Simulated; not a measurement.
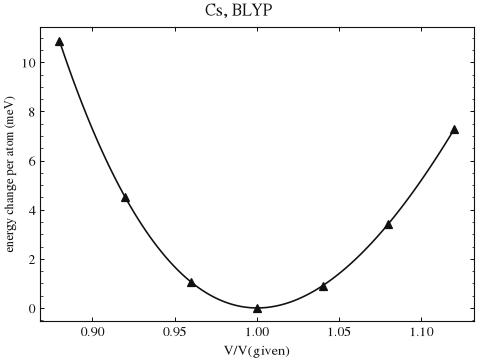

The plot gives the computed energy change per atom against V/V(given) for Cs, space group P6/mmm (No. 191).

Starting cell:
```
CELL_PARAMETERS angstrom
8.98190 0.00000 0.00000
-4.49095 7.77856 0.00000
0.00000 0.00000 5.41372
ATOMIC_POSITIONS crystal
Cs 0.00000 0.00000 0.00000
Cs 0.33333 0.66667 0.50000
Cs 0.66667 0.33333 0.50000
```

How it was computed, with an electronic-structure code: plane-wave DFT, scalar-relativistic PAW made under PBE with cores redone for the functional, no dispersion; the given relaxed cell is scaled uniformly, energy at zero smearing counts from the unscaled cell, pressure at the given Fermi-Dirac smearing is positive in compression. Level: BLYP, no spin polarisation.

| setting | value |
| --- | --- |
| wave cutoff | 420 eV |
| smearing width | 0.1 eV |
| k mesh | 5×5×7 |

V(given) is 126.08 Å³/atom.

From this curve and the settings, what does the calculation give for the pressure at the same points?

The pressure falls from 0.25 GPa at V/V(given) 0.88 to −0.13 GPa at 1.12, and changes sign near 1.00.

| V/V(given) | pressure (GPa) |
| --- | --- |
| 0.88 | 0.25 |
| 0.92 | 0.15 |
| 0.96 | 0.07 |
| 1.00 | 0.00 |
| 1.04 | −0.05 |
| 1.08 | −0.10 |
| 1.12 | −0.13 |

Time and hardware: 7 timed runs behind this (BLYP equation of state; inputs of 3 atoms) took 4.1 to 6.3 s of wall time each (median 4.9 s), on 2 threads (processor not recorded). The program was a development build.
